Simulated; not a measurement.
Consider TmPt₂.

```
Tm Pt
1.0
     7.78672    0.00000    0.00000
     0.00000    7.78672    0.00000
     0.00000    0.00000    7.78672
Tm Pt
8 16
Direct
  0.25000 0.25000 0.25000
  0.75000 0.75000 0.25000
  0.75000 0.25000 0.75000
  0.25000 0.75000 0.75000
  0.00000 0.00000 0.00000
  0.50000 0.50000 0.00000
  0.50000 0.00000 0.50000
  0.00000 0.50000 0.50000
  0.87500 0.37500 0.12500
  0.37500 0.87500 0.12500
  0.37500 0.37500 0.62500
  0.87500 0.87500 0.62500
  0.87500 0.12500 0.37500
  0.37500 0.62500 0.37500
  0.37500 0.12500 0.87500
  0.87500 0.62500 0.87500
  0.62500 0.12500 0.12500
  0.12500 0.62500 0.12500
  0.12500 0.12500 0.62500
  0.62500 0.62500 0.62500
  0.62500 0.37500 0.37500
  0.12500 0.87500 0.37500
  0.12500 0.37500 0.87500
  0.62500 0.87500 0.87500
```

Space group Fd-3m; a generated structure, not necessarily the stable one; changed on purpose from its base cell (volume × 1.06); computed pressure about −9 GPa in this cell; computed without spin polarisation; no Hubbard U on the f states and no spin–orbit coupling.

Theory: DFT PBE, scalar-relativistic, plane waves, PAW; 4f electrons in the core of a trivalent norm-conserving potential.

Q: What can the converged valence pseudo-density and electron localisation function tell about the bonding?

A: Pt–Pt (2.75 Å): ρ is about 0.4 e/Å³ halfway; the ELF is about 0.30 at the midpoint; no shared electron pair shows on this line.
Tm–Pt (3.23 Å): the density is about 0.17 e/Å³ at the midpoint; the ELF is about 0.25 at the midpoint (no localised pair shows between them).
Tm–Tm (3.37 Å): the density is about 0.08 e/Å³ at the midpoint; the ELF is about 0.05 at the midpoint; no localised pair shows between them.

Q: Metal or insulator at this level of theory?

A: It has no gap at the Fermi level in this calculation.

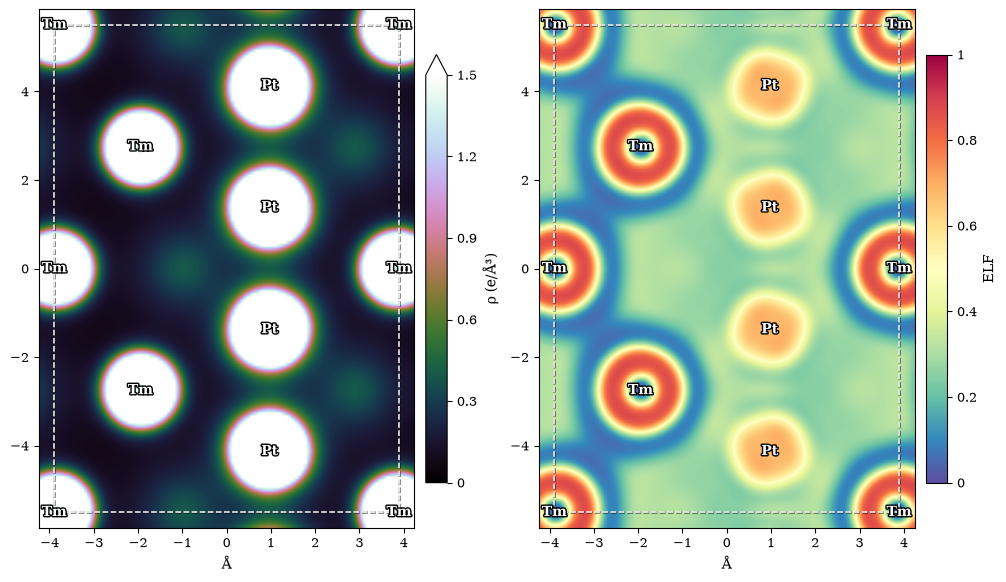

Computed valence pseudo-density and electron localisation function on the (011) plane of the conventional cell, in this order. 

In a pseudopotential calculation such maps are meaningful between the atoms, not at the nuclei.

Run time: the PBE single point behind this (6 atoms in its input) needed 25 s of wall time on one thread of Arm Neoverse V2, with a peak memory of 0.57 GiB. Command: `dft run input.yaml --threads 1 --pin off --max-ram 2816MiB --backend cpu --events-out ev --progress --plain --runs-dir out`. The host was shared, and the program was a development build.
